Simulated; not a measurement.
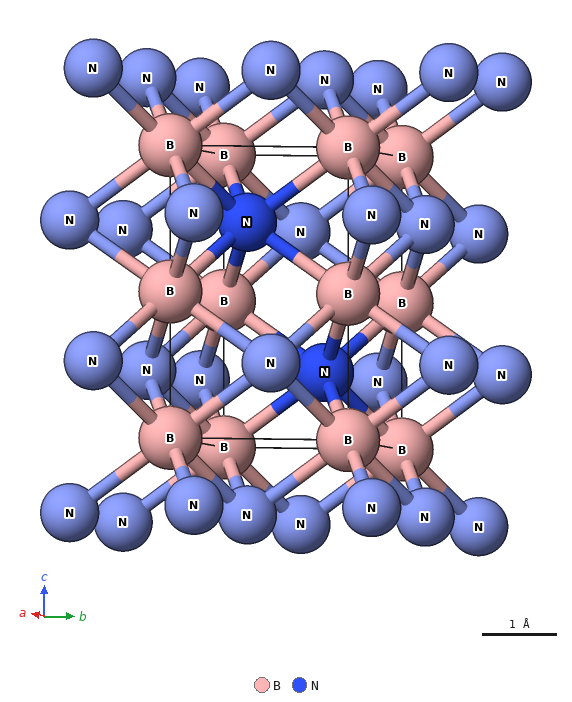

Fig. 1: The structure as given in the input (ball-and-stick view of the cell of the calculation, seen at an oblique angle; neighbours outside the cell are drawn fainter).

**BN: band-structure calculation**

System: BN (P6₃/mmc, 4 atoms in the cell).
Method: DFT, r2SCAN+rVV10, plane waves, PAW, no spin polarisation.

The structure was built on a prototype by a generator. The geometry comes from this level: r2scan-rvv10.

## What the program printed
```
scf.n_extra_bands = 5 over 8 filled bands (N_el = 16.0): the run solves 13 bands
Engine: dft, x86_64-unknown-linux-gnu
Pseudopotentials: kind: paw
Pseudopotential: B, paw, valence charge 3, recommended cutoff 500 eV (meta_gga), B.paw
Pseudopotential: N, paw, valence charge 5, recommended cutoff 500 eV (meta_gga), N.paw
Functional definition: r2SCAN+rVV10
  parameter k0 = 0.174
  parameter k1 = 0.065
  parameter a1 = 4.9479
  exchange = r2scan_x(k0 = k0, k1 = k1, a1 = a1)
  correlation = r2scan_c + rvv10(11.95, 0.0093)
Crystal: 4 atoms, lattice volume = 21.459 Å³
Basis set: ecut = 500 eV, 549 PW (Γ), exchange–correlation on 96×96×144 points (64 copies of the dense FFT grid, shifted against one another)
Bands: 13, of which v1, the nominal top of the filled ones, is band 8 counted from 1 (7 counted from 0)
Symmetry: 24 space group operations
Space group: P63/mmc (ITA 194), of the structure as read, at distance tolerance 2.8e-5 Å
k-points: 95 of 1152
Non-local potential: B, projectors of the file, l = 0: 2, l = 1: 2, l = 2: 1
Non-local potential: N, projectors of the file, l = 0: 2, l = 1: 2, l = 2: 1
PAW form: soft (Blöchl's): semilocal exchange-correlation on the pseudo side does not see the compensation charge
rVV10 density: all electrons in the spheres
PAW frozen core: B, regenerated for the run's functional (the file was generated under x = pbe(κ = 0.804, μ = 0.2195149727645171), c = pbe(β = 0.06672455060314922))
PAW frozen core: N, regenerated for the run's functional (the file was generated under x = pbe(κ = 0.804, μ = 0.2195149727645171), c = pbe(β = 0.06672455060314922))
PAW one-centre angular grid: B, 302 points (default); XC on 160 Gauss nodes
PAW one-centre angular grid: N, 302 points (default); XC on 160 Gauss nodes
Initial density: superposition of atomic densities (neutral atoms: chi_scale 0, normalization atom), corrected by the library's trained network
Initial wavefunctions: pseudopotential atomic-orbital guess
Functional: x = r2scan, c = r2scan + rvv10(b = 11.95, C = 0.0093); τ floored in thin density (d = 2e-4 eV/Å³)
SCF iter   1: F=—  HF=-1079.787650 eV  |F-HF|=—  |Δ(HF+E_count)|=         —  Δρ=2.50e-2  dr2=1.23e-1  dr2_τ=4.94e-1  ethr=1.77e-3  ⟨swp⟩=6.2  Hψ=7441  notcnv=0
preconditioner: auto → none  [insulator: Δε(μ)=1.992 eV  Ē_g=17.658 eV  σ=0.030 eV  W_gap=1.00  n_scr=2 (ndim 8)  ℏωp=32.1 eV  f_vac=0.000  D(μ)=0.00/eV (n_scr^D=0)  ε∞_Penn≈4.3]
SCF iter   2: F=—  HF=-1079.974962 eV  |F-HF|=—  |Δ(HF+E_count)|=   1.87e-1  Δρ=8.98e-3  dr2=6.06e-3  dr2_τ=3.71e-3  ethr=7.69e-4  ⟨swp⟩=2.1  Hψ=3063  notcnv=0  defer=95
SCF iter   3: F=—  HF=-1079.975519 eV  |F-HF|=—  |Δ(HF+E_count)|=   5.57e-4  Δρ=3.97e-3  dr2=1.45e-3  dr2_τ=1.12e-4  ethr=3.79e-5  ⟨swp⟩=2.7  Hψ=2174  notcnv=0  defer=95
SCF iter   4: F=—  HF=-1079.975546 eV  |F-HF|=—  |Δ(HF+E_count)|=   2.64e-5  Δρ=4.93e-4  dr2=4.47e-5  dr2_τ=3.04e-6  ethr=9.05e-6  ⟨swp⟩=2.5  Hψ=2048  notcnv=0  defer=95
SCF iter   5: F=—  HF=-1079.975537 eV  |F-HF|=—  |Δ(HF+E_count)|=   8.55e-6  Δρ=7.65e-5  dr2=5.37e-7  dr2_τ=5.54e-8  ethr=2.79e-7  ⟨swp⟩=2.2  Hψ=1795  notcnv=0  defer=95
SCF iter   6: F=-1079.975538 eV  HF=-1079.975538 eV  |F-HF|=2.20e-8  |Δ(HF+E_count)|=   5.95e-7  Δρ=1.77e-5  dr2=5.38e-8  dr2_τ=1.87e-9  ethr=6.25e-10  ⟨swp⟩=8.9  Hψ=6214  notcnv=0
SCF 1 converged in 6 iterations: F = -1079.975538 eV  dr2 = 5.38e-8
  greatest PAW one-centre occupation: 0.803 electrons in one spin orbital (limit 2), on the N atom at site 3 (counted from 0), in its partial waves of l = 0
```

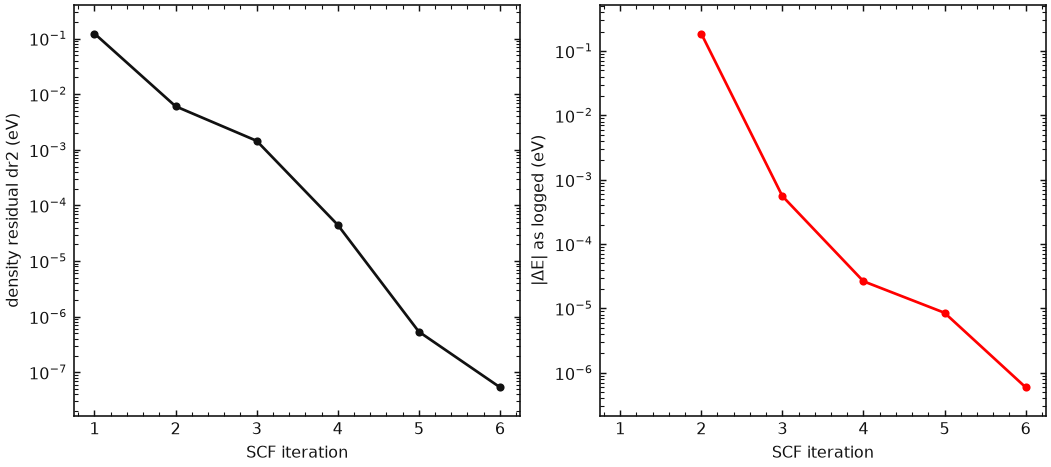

Fig. 2: Convergence of the self-consistent field: density residual dr2 and size of the energy change against the SCF iteration. The residual falls at every step.

```
NSCF: frozen V_eff on 6 k-points
SCF converged after 6 iterations
Free energy (F): -1079.975538 eV
Harris-Foulkes:  -1079.975538 eV  (|F-HF|=2.20e-8)
Internal energy: -1079.975538 eV  (E = F + TS)
E sigma→0 (E₀):  -1079.975538 eV
Fermi energy:    15.163375 eV
--- Per-component energies (eV) ---
  E_band       = 82.477486
  E_kinetic    = 367.674908
  E_local      = -257.430367  (includes V_loc(G=0)·N_el)
  E_nonlocal   = 109.855558
  E_hartree    = 73.899867
  E_xc         = -183.220590
  E_vxc        = -255.258452  (∫ρ·V_xc dr)
  E_paw        = -417.355913  (= ΣΔE_a)
  E_vpaw       = -44.570784  (= ΣTr[D̂ρ^β])
  E_aug_tail   = 0.000029  (compensation charges beyond the density's cutoff)
  E_vtau       = 14.410420  (kinetic-family band-sum trace: ∫τ·v_τ [+ j·A + Jᵃ·Aᵃ] dr)
  E_ewald      = -773.303016
  E_core_change = -0.096013  (= ΣΔE_core)
  E_smearing   = -0.000000  (= −TS)
  E_closure    = 0.000000  (closes the sum)
  Σ components = -1079.975538   (vs F -1079.975538, Δ=0.00e0)
--- Forces (eV/Å), atoms counted from 1 ---
  atom   1  B      0.00000000     0.00000000     0.00000000
  atom   2  B     -0.00000000     0.00000000    -0.00000000
  atom   3  N      0.00000000    -0.00000000     0.00000000
  atom   4  N     -0.00000000     0.00000000     0.00000000
  max |Σ_I F_I| component: 1.48e-16 eV/Å
--- Stress (GPa, compression-positive) ---
        0.002341      -0.000000       0.000000
       -0.000000       0.002341       0.000000
        0.000000       0.000000      -0.001247
  P = ⅓ Tr σ = 0.0011 GPa (0.011 kbar)
--- Band table (eV; the first three rows and the last of 95) ---
  k-point 0: bands = ["-9.2884", "-3.9768", "1.4810", "12.7814", "12.7814", "13.5130", "13.5130", "14.0665", "20.5816", "22.9110", "23.4766", "23.4766", "23.6891"]
  k-point 1: bands = ["-9.1733", "-4.4537", "2.1527", "12.8237", "12.8237", "13.5040", "13.5040", "13.5134", "20.6699", "22.9393", "23.3483", "23.3483", "23.5650"]
  k-point 2: bands = ["-8.8297", "-5.4610", "3.7355", "12.0590", "12.9399", "12.9399", "13.4690", "13.4690", "20.9309", "22.8416", "23.0679", "23.0679", "23.2675"]
  k-point 94: bands = ["-1.8369", "-1.8369", "3.1287", "3.1287", "3.8867", "3.8867", "13.3661", "13.3661", "21.0581", "21.0581", "21.1262", "21.1262", "26.6035"]
```

## File bands.tsv
```
# k_distance	band_0	band_1	band_2	band_3	band_4	band_5	band_6	band_7	band_8	band_9	band_10	band_11	band_12
# fermi_ev = 15.163375
# lock_threshold_ev = 1e-6
# [0, 0, 0] at k_distance = 0.000000
# [0.5, 0, 0] at k_distance = 1.457360
# [0.3333333333, 0.3333333333, 0] at k_distance = 2.298766
# [0, 0, 0.5] at k_distance = 4.155907
# [0.5, 0, 0.5] at k_distance = 5.613267
# [0.3333333333, 0.3333333333, 0.5] at k_distance = 6.454674
# levels_relative_to = fermi_ev
# free_energy_ev = -1079.975538
# largest_residual_norms_ev = 4.519e-4 6.612e-4 5.983e-4 8.890e-4 5.567e-4 5.887e-4 7.088e-4 1.604e-3 9.132e-4 1.652e-3 7.404e-4 1.365e-3 5.019e-4
0.000000	-24.451765	-19.140184	-13.682410	-2.382015	-2.382015	-1.650346	-1.650346	-1.096893	5.418185	7.747623	8.313219	8.313219	8.525726
1.457360	-19.253048	-17.502765	-11.467003	-11.452473	-9.536599	-6.856032	-5.454335	-1.554492	5.072897	5.111934	5.629776	6.059285	10.632112
2.298766	-17.443208	-17.443208	-13.360729	-10.085960	-7.470950	-7.470950	-7.308458	-7.308458	0.896225	10.736256	10.736256	11.203021	11.471823
4.155907	-22.652164	-22.652164	-7.255338	-7.255338	-1.900553	-1.900553	-1.900553	-1.900553	6.721708	6.721708	7.626795	7.626795	7.626795
5.613267	-17.986871	-17.986871	-13.658182	-13.658182	-4.967193	-4.967193	-4.377102	-4.377102	4.339057	4.339057	7.337555	7.337555	10.622360
6.454674	-17.000242	-17.000242	-12.034636	-12.034636	-11.276645	-11.276645	-1.797312	-1.797312	5.894765	5.894765	5.962799	5.962799	11.440122
```

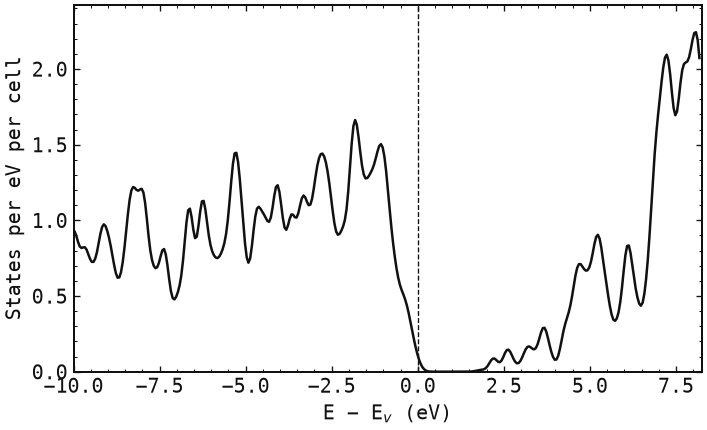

Fig. 3: Density of states (the curve is built from the levels of the k mesh with Gaussians 0.3 eV wide, which also blur the band edges), with energies from the valence-band top. There is a gap of 1.83 eV on the k-point mesh. Small ripples come from the finite k-point mesh.

The run was set up as follows.

## The input
```yaml
crystal:
  lattice:
    - [2.4891583727, 0.0, 0.0]
    - [-1.2445791863, 2.1556743848, 0.0]
    - [0.0, 0.0, 3.9991584541]
  atoms:
    - { symbol: B, position: [0.0, 0.0, 0.0] }
    - { symbol: B, position: [0.0, 0.0, 0.5] }
    - { symbol: "N", position: [0.3333333333, 0.6666666667, 0.25] }
    - { symbol: "N", position: [0.6666666667, 0.3333333333, 0.75] }
kpoints:
  mp_grid: { grid: [12, 12, 8] }
  band_path:
    path:
      - [0.0, 0.0, 0.0]
      - [0.5, 0.0, 0.0]
      - [0.3333333333, 0.3333333333, 0.0]
      - [0.0, 0.0, 0.5]
      - [0.5, 0.0, 0.5]
      - [0.3333333333, 0.3333333333, 0.5]
    npoints: 1
hamiltonian:
  xc: r2scan
  dispersion: rvv10
scf:
  occupations: { method: fermi_dirac, width: 0.03 }
  n_extra_bands: 5
output:
  forces: true
  stress: true
  eigenvalues: true
```

Command:
```bash
dft run input.yaml --threads 2 --pin off --max-ram 2211MiB --backend cpu --events-out ev --progress --plain --runs-dir out
```

## Summary

```tsv
quantity	value
outcome	converged
space group (tolerance 0.01 Å)	P6₃/mmc (194)
electrons treated	16
free energy	−1079.9755 eV
Fermi energy	15.163 eV
gap on the k-point mesh	1.83 eV
pressure	0.00 GPa
largest force (length of the vector)	under 0.001 eV/Å
hardware	2 threads of Intel Xeon @ 2.50GHz (Skylake/Cascade Lake), 189 GiB of memory available, shared host
wall time	10 s (CPU time 15 s)
peak memory	0.43 GiB
```
